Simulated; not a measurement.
ZnO: band-structure calculation

The run: band-structure calculation of ZnO (Cmcm, 4 atoms in the cell). Method and program: DFT, r2SCAN+rVV10, plane waves, PAW, no spin polarisation.

The structure was built on a prototype by a generator. The geometry comes from this level: r2scan-rvv10.

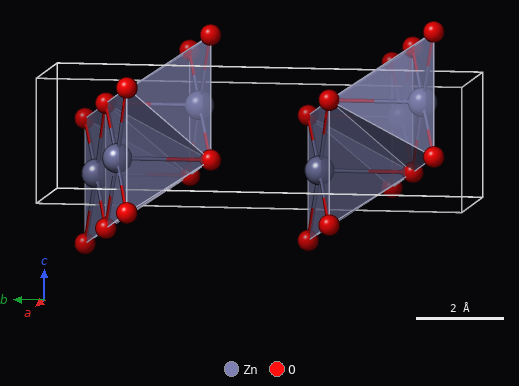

*The structure as given in the input (polyhedral view of the cell 2 times as large as that of the calculation, set on its symmetry axes, seen at an oblique angle; polyhedra are completed across the faces of the cell).*

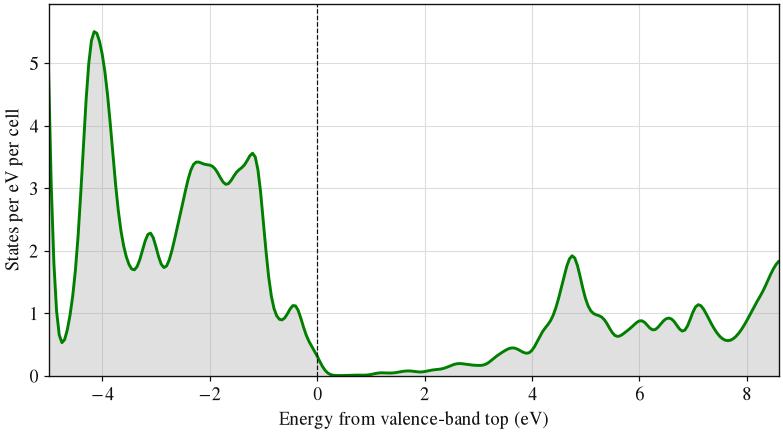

*Density of states (the curve is built from the levels of the k mesh with Gaussians 0.3 eV wide, which also blur the band edges), with energies from the valence-band top.*

There is a gap of 0.60 eV on the k-point mesh. Small ripples come from the finite k-point mesh.

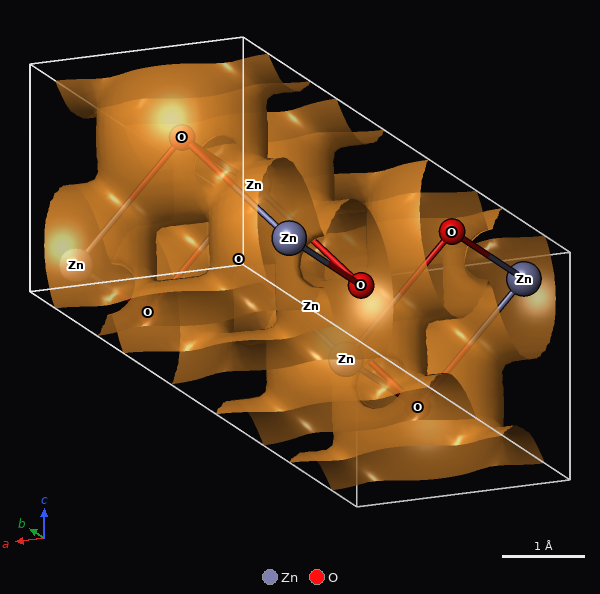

*Isosurface of the valence electron density at 0.3 e/Å³ (orange), seen at an oblique angle. Sticks mark near contacts. The outline is the cell set on symmetry axes.*

At this value the density is joined into sheets; it holds about 90 % of the electrons treated as valence. On the grid the lowest density along these lines, outside the cores, is 0.49 e/Å³ (Zn–O, 2.05 Å) and 0.36 e/Å³ (Zn–O, 2.20 Å). The fields are those of the smooth PAW valence density.

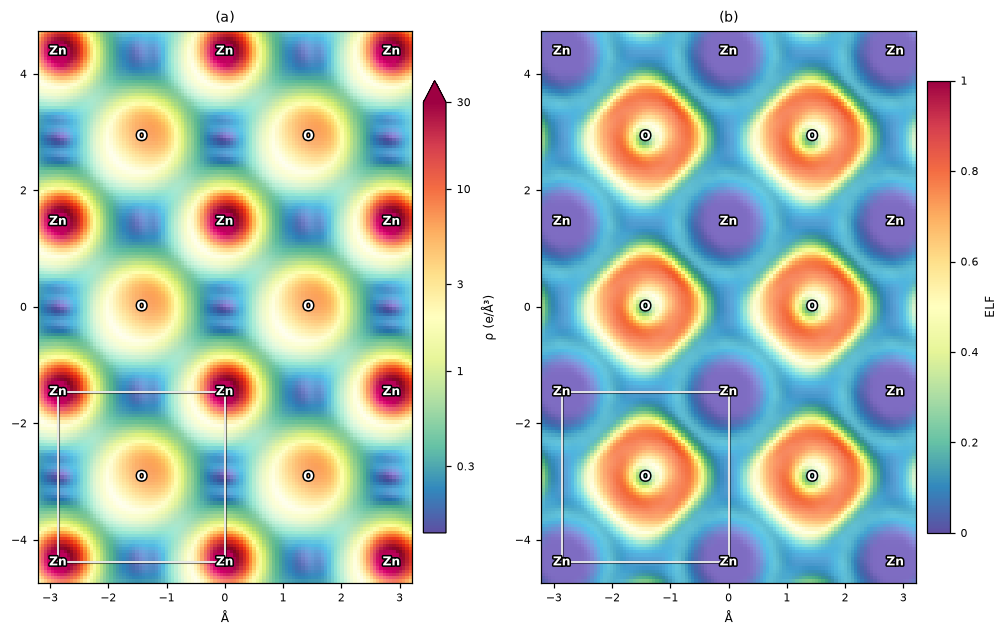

*(a) valence pseudo-density; (b) ELF on the (010) plane of the conventional cell.*

The section cuts through Zn and O sites. Zn–O (2.05 Å): ρ at the midpoint is about 0.5 e/Å³; the ELF is about 0.20 at the midpoint. Away from the nuclei the density in this plane falls to 0.13 e/Å³ at its lowest.

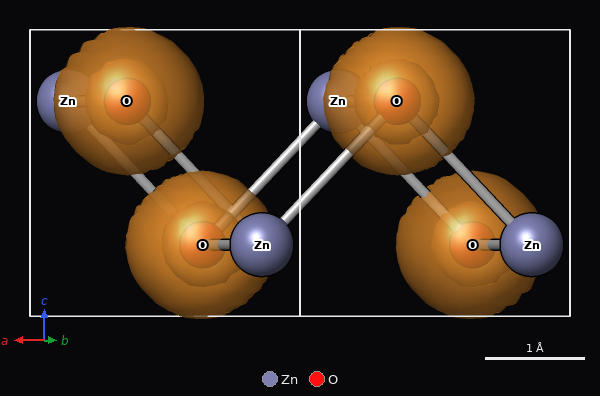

*Isosurface of the electron localisation function at 0.75 (orange), seen along [110]. Core shells and regions of very low density are left out. Sticks mark near contacts. The outline is the cell set on symmetry axes.*

Along the contacts the grid gives the following. Zn–O (2.05 Å): the ELF is about 0.20 at the midpoint. Zn–O (2.20 Å): the ELF peaks at about 0.85 in the valence shell of O, 0.6 Å from its nucleus, and drops to about 0.10 between the two atoms.

These pictures come from the run below.

**The input**
```yaml
crystal:
  lattice:
    - [5.7921835152, -1.4313200797, 0.1742142546]
    - [5.7921835152, 1.4313200797, 0.1742142546]
    - [-1.5500243766, 0.0, 2.4786359015]
  atoms:
    - { symbol: Zn, position: [0.141001082, 0.141001082, 1.0320021256] }
    - { symbol: Zn, position: [0.858998918, 0.858998918, -0.0320021256] }
    - { symbol: O, position: [0.3607577088, 0.3607577088, 0.4715154524] }
    - { symbol: O, position: [0.6392422912, 0.6392422912, 0.5284845476] }
kpoints:
  mp_grid: { grid: [12, 12, 12] }
  band_path:
    path:
      - [0.0, 0.0, 0.0]
      - [0.5000000087, 0.5000000087, -8.7e-09]
      - [0.7295406755, 0.2704593419, -8.7e-09]
      - [0.2704593332, -0.2704593332, 0.0]
      - [-0.5, -0.5, 0.5]
      - [-0.2295406668, -0.7704593332, 0.5]
      - [0.2295406755, -0.2295406581, 0.4999999913]
      - [8.7e-09, 8.7e-09, 0.4999999913]
      - [0.5000000044, 4.4e-09, -4.4e-09]
    npoints: 1
hamiltonian:
  xc: r2scan
  dispersion: rvv10
scf:
  occupations: { method: fermi_dirac, width: 0.03 }
  n_extra_bands: 5
output:
  forces: true
  stress: true
  eigenvalues: true
  write_density: true
  write_potential: true
  elf: true
  volumetric_format: npy
```

Command:
```bash
dft run input.yaml --threads 2 --pin off --max-ram 2211MiB --backend cpu --events-out ev --progress --plain --runs-dir out
```

**What the program printed**
```
basis.fft_grid_basis auto: the FFT boxes are laid along the combinations [[1, -1, 0], [0, 1, 0], [0, 0, 1]] of the cell's own vectors, 2.863, 5.969 and 2.923 Å long. The dense box has 24×50×24 points. Along the cell's own vectors, as sized, it would have 50×50×24, 2.08 times as many. Of the 8 symmetry operations that the crystal satisfies within crystal.symmetry.tolerance (time reversal apart; of a slab, those that keep its plane) the dense box along the cell's own vectors carries 4, and the one as laid loses 2 of those. basis.fft_grid_basis: typed keeps the cell's own vectors: state it where this run's energies or levels are differenced outside the engine with another run's, or held beside a run that keeps those vectors. Those combinations have planes normal to reciprocal vector 3, as the cell's own vectors have. Each planar average written beside output.write_density, output.write_potential has a row for each plane of the box: 24. The volumetric files lie along those combinations, not along the cell's own vectors: a cube or XSF file states them, and fields.json those of NumPy files.
scf.n_extra_bands = 5 over 18 filled bands (N_el = 36.0): the run solves 23 bands
Engine: dft, aarch64-unknown-linux-gnu
Pseudopotentials: kind: paw
Pseudopotential: Zn, paw, valence charge 12, recommended cutoff 500 eV (meta_gga), Zn.paw
Pseudopotential: O, paw, valence charge 6, recommended cutoff 500 eV (meta_gga), O.paw
Functional definition: r2SCAN+rVV10
  parameter k0 = 0.174
  parameter k1 = 0.065
  parameter a1 = 4.9479
  exchange = r2scan_x(k0 = k0, k1 = k1, a1 = a1)
  correlation = r2scan_c + rvv10(11.95, 0.0093)
Crystal: 4 atoms, lattice volume = 41.871 Å³
Basis set: ecut = 500 eV, 1061 PW (Γ), FFT grids on a1−a2, a2, a3, exchange–correlation on 96×200×96 points (64 copies of the dense FFT grid, shifted against one another)
Bands: 23, of which v1, the nominal top of the filled ones, is band 18 counted from 1 (17 counted from 0)
Symmetry: 8 space group operations
Space group: Cmcm (ITA 63), of the structure as read, at distance tolerance 3.5e-5 Å
k-points: 301 of 1728
Non-local potential: Zn, projectors of the file, l = 0: 2, l = 1: 2, l = 2: 3, l = 3: 1
Non-local potential: O, projectors of the file, l = 0: 2, l = 1: 2, l = 2: 1
PAW form: soft (Blöchl's): semilocal exchange-correlation on the pseudo side does not see the compensation charge
rVV10 density: all electrons in the spheres
PAW frozen core: Zn, regenerated for the run's functional (the file was generated under x = pbe(κ = 0.804, μ = 0.2195149727645171), c = pbe(β = 0.06672455060314922))
PAW frozen core: O, regenerated for the run's functional (the file was generated under x = pbe(κ = 0.804, μ = 0.2195149727645171), c = pbe(β = 0.06672455060314922))
PAW one-centre angular grid: Zn, 590 points (default); XC on 261 of its mesh's 2673 points in the sphere
PAW one-centre angular grid: O, 302 points (default); XC on 160 Gauss nodes
Initial density: superposition of atomic densities (neutral atoms: chi_scale 0, normalization atom), corrected by the library's trained network
Initial wavefunctions: pseudopotential atomic-orbital guess
Functional: x = r2scan, c = r2scan + rvv10(b = 11.95, C = 0.0093); τ floored in thin density (d = 2e-4 eV/Å³)
SCF iter   1: F=—  HF=-7786.077714 eV  |F-HF|=—  |Δ(HF+E_count)|=         —  Δρ=2.15e-2  dr2=9.60e-2  dr2_τ=9.58e-2  ethr=1.77e-3  ⟨swp⟩=5.8  Hψ=31232  notcnv=0
preconditioner: auto → none  [insulator: Δε(μ)=0.711 eV  Ē_g=14.848 eV  σ=0.030 eV  W_gap=1.00  n_scr=14 (ndim 8)  ℏωp=34.4 eV  f_vac=0.000  D(μ)=0.00/eV (n_scr^D=0)  ε∞_Penn≈6.4]
SCF iter   2: F=—  HF=-7786.104824 eV  |F-HF|=—  |Δ(HF+E_count)|=   2.71e-2  Δρ=4.66e-3  dr2=7.48e-3  dr2_τ=7.87e-4  ethr=2.67e-4  ⟨swp⟩=2.3  Hψ=15547  notcnv=0  defer=297
SCF iter   3: F=—  HF=-7786.100335 eV  |F-HF|=—  |Δ(HF+E_count)|=   4.49e-3  Δρ=4.50e-3  dr2=3.11e-3  dr2_τ=2.22e-4  ethr=2.08e-5  ⟨swp⟩=2.0  Hψ=12695  notcnv=0  defer=297
SCF iter   4: F=—  HF=-7786.100403 eV  |F-HF|=—  |Δ(HF+E_count)|=   6.80e-5  Δρ=1.74e-3  dr2=1.11e-3  dr2_τ=1.21e-4  ethr=8.63e-6  ⟨swp⟩=2.8  Hψ=13107  notcnv=0  defer=297
SCF iter   5: F=—  HF=-7786.100149 eV  |F-HF|=—  |Δ(HF+E_count)|=   2.53e-4  Δρ=1.64e-4  dr2=9.66e-6  dr2_τ=2.10e-6  ethr=3.09e-6  ⟨swp⟩=2.0  Hψ=11379  notcnv=0  defer=296
SCF iter   6: F=—  HF=-7786.100148 eV  |F-HF|=—  |Δ(HF+E_count)|=   1.01e-6  Δρ=7.95e-5  dr2=1.95e-6  dr2_τ=9.35e-8  ethr=2.68e-8  ⟨swp⟩=2.5  Hψ=12299  notcnv=0  defer=296
SCF iter   7: F=—  HF=-7786.100148 eV  |F-HF|=—  |Δ(HF+E_count)|=   7.66e-8  Δρ=5.47e-5  dr2=1.15e-6  dr2_τ=6.92e-8  ethr=5.42e-9  ⟨swp⟩=2.0  Hψ=11973  notcnv=0  defer=296
SCF iter   8: F=—  HF=-7786.100148 eV  |F-HF|=—  |Δ(HF+E_count)|=   2.21e-7  Δρ=2.30e-5  dr2=2.08e-7  dr2_τ=3.91e-9  ethr=3.21e-9  ⟨swp⟩=1.8  Hψ=9939  notcnv=0  defer=296
SCF iter   9: F=-7786.100148 eV  HF=-7786.100148 eV  |F-HF|=7.35e-9  |Δ(HF+E_count)|=   4.68e-8  Δρ=4.99e-6  dr2=9.75e-9  dr2_τ=1.89e-10  ethr=2.78e-10  ⟨swp⟩=11.9  Hψ=47985  notcnv=0
SCF 1 converged in 9 iterations: F = -7786.100148 eV  dr2 = 9.75e-9
  greatest PAW one-centre occupation: 0.992 electrons in one spin orbital (limit 2), on the Zn atom at site 1 (counted from 0), in its partial waves of l = 2
NSCF: frozen V_eff on 9 k-points
SCF converged after 9 iterations
Free energy (F): -7786.100148 eV
Harris-Foulkes:  -7786.100148 eV  (|F-HF|=7.35e-9)
Internal energy: -7786.100148 eV  (E = F + TS)
E sigma→0 (E₀):  -7786.100148 eV
Entropy (-TS):   -0.000000 eV (-0.000 meV/atom)
Fermi energy:    9.543820 eV
--- Per-component energies (eV) ---
  E_band       = 104.585445
  E_kinetic    = 614.064464
  E_local      = -3745.656270  (includes V_loc(G=0)·N_el)
  E_nonlocal   = 1344.025574
  E_hartree    = 1550.736507
  E_xc         = -390.349005
  E_vxc        = -315.099286  (∫ρ·V_xc dr)
  E_paw        = -4031.005911  (= ΣΔE_a)
  E_vpaw       = -913.131799  (= ΣTr[D̂ρ^β])
  E_aug_tail   = 0.001573  (compensation charges beyond the density's cutoff)
  E_vtau       = 18.910694  (kinetic-family band-sum trace: ∫τ·v_τ [+ j·A + Jᵃ·Aᵃ] dr)
  E_ewald      = -3127.487959
  E_core_change = -0.429119  (= ΣΔE_core)
  E_smearing   = -0.000000  (= −TS)
  E_closure    = 0.000000  (closes the sum)
  Σ components = -7786.100148   (vs F -7786.100148, Δ=0.00e0)
--- Forces (eV/Å), atoms counted from 1 ---
  atom   1  Zn    -0.00005552    -0.00000000    -0.00003472
  atom   2  Zn     0.00005552     0.00000000     0.00003472
  atom   3  O      0.00004461     0.00000000     0.00002789
  atom   4  O     -0.00004461     0.00000000    -0.00002789
  max |Σ_I F_I| component: 1.73e-18 eV/Å
--- Stress (GPa, compression-positive) ---
       -0.008476       0.000000      -0.008456
        0.000000       0.005026      -0.000000
       -0.008456       0.000000      -0.000242
  P = ⅓ Tr σ = -0.0012 GPa (-0.012 kbar)
--- Band table (eV; the first three rows and the last of 301) ---
  k-point 0: bands = ["-10.7844", "-9.7869", "3.0010", "3.2495", "3.4453", "3.5894", "3.6986", "3.8705", "3.8868", "3.9506", "3.9780", "3.9830", "4.0224", "6.1227", "6.5754", "6.9738", "7.0179", "7.5869", "9.7999", "14.3021", "17.7508", "22.4509", "25.0328"]
  k-point 1: bands = ["-10.7183", "-9.7698", "2.9637", "3.2021", "3.3936", "3.5330", "3.6520", "3.6679", "3.7521", "3.9143", "3.9363", "3.9637", "4.3666", "5.9086", "6.5194", "6.7801", "7.2165", "7.6419", "10.4104", "14.5445", "17.7764", "22.0775", "23.6198"]
  k-point 2: bands = ["-10.5313", "-9.7212", "2.8283", "2.9948", "3.1772", "3.3282", "3.4235", "3.4532", "3.6920", "3.8117", "3.8637", "3.9714", "4.8043", "5.4710", "5.9800", "7.2752", "7.7001", "7.7838", "11.5413", "15.1022", "17.8129", "21.2099", "21.6232"]
  k-point 300: bands = ["-9.5826", "-9.5826", "1.4754", "1.4754", "2.5816", "2.5816", "2.8723", "2.8723", "3.9040", "3.9040", "3.9221", "3.9221", "5.0345", "5.0345", "7.0450", "7.0450", "9.1650", "9.1650", "15.6788", "15.6788", "17.7155", "17.7155", "20.4782"]
```

**File rho_z.tsv**
```
# z_ang	rho[e/angstrom^3]
# format = dft-planar-average/11
# lattice	5.792183439	-1.431320080	0.174214295
# lattice	5.792183439	1.431320080	0.174214295
# lattice	-1.550024340	0.000000000	2.478635925
# sites	4
# site	30	0.033779791	0.000000000	2.607086446
# site	30	10.000562747	-0.000000000	0.219978068
# site	8	3.448289279	0.000000000	1.294413353
# site	8	6.586053259	0.000000000	1.532651161
0.000000	1.840849e0
0.121808	1.696915e0
0.243616	1.344821e0
0.365424	9.551679e-1
0.487232	6.615697e-1
0.609040	5.022806e-1
0.730848	4.538582e-1
0.852656	4.827974e-1
0.974463	5.633184e-1
1.096271	6.705651e-1
1.218079	7.756120e-1
1.339887	8.509605e-1
1.461695	8.781656e-1
1.583503	8.509605e-1
1.705311	7.756120e-1
1.827119	6.705651e-1
1.948927	5.633184e-1
2.070735	4.827974e-1
2.192543	4.538582e-1
2.314351	5.022806e-1
2.436159	6.615697e-1
2.557967	9.551679e-1
2.679775	1.344821e0
2.801582	1.696915e0
```

**Results in brief**

- outcome: converged
- space group (tolerance 0.01 Å): Cmcm (63)
- electrons treated: 36
- free energy: −7786.1001 eV
- Fermi energy: 9.544 eV
- band gap: 0.60 eV
- pressure: 0.00 GPa
- largest force (length of the vector): under 0.001 eV/Å
- hardware: 2 threads of Arm Neoverse N1, 98 GiB of memory available, shared host
- wall time: 52 s (CPU time 1.7 min)
- peak memory: 0.68 GiB
